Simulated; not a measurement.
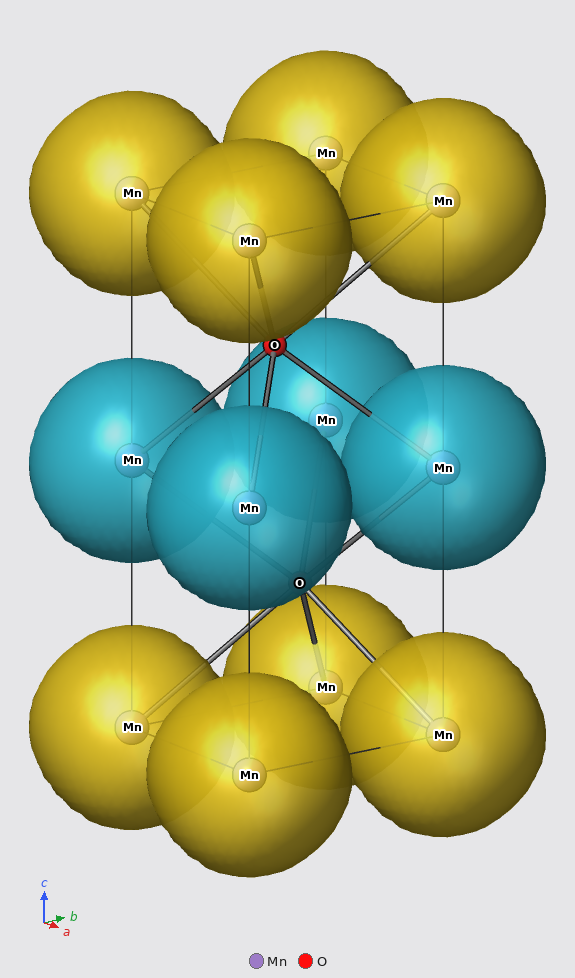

Figure 1: MnO. Isosurfaces of the spin density (up minus down) at +0.15 (yellow) and −0.15 e/Å³ (cyan), seen slightly off an axis. Sticks mark near contacts.

Space group P6₃/mmc (the run itself found P-3m1); started from the NiAs prototype, which need not be the ambient phase; spin-polarised.

The calculation used DFT r2SCAN, scalar-relativistic, plane waves, PAW.

The density is the valence pseudo-density of a PAW calculation; it isn't the true density close to the nuclei.

**Where is the spin, and how is it ordered?**

The largest spin moments sit on Mn: +4.1 μB and −4.1 μB in one cell of 4 atoms: antiferromagnetic in this solution, which needn't be the ground state, with every nearest magnetic neighbour opposed. The cell of the calculation (4 atoms) carries 0.0 μB of net spin moment.

Run time: the r2SCAN single point behind this (4 atoms in its input) took 40 s (wall time) on 2 threads of Arm Neoverse V2, with a peak memory of 0.7 GiB. The host was shared, and the program was a development build.
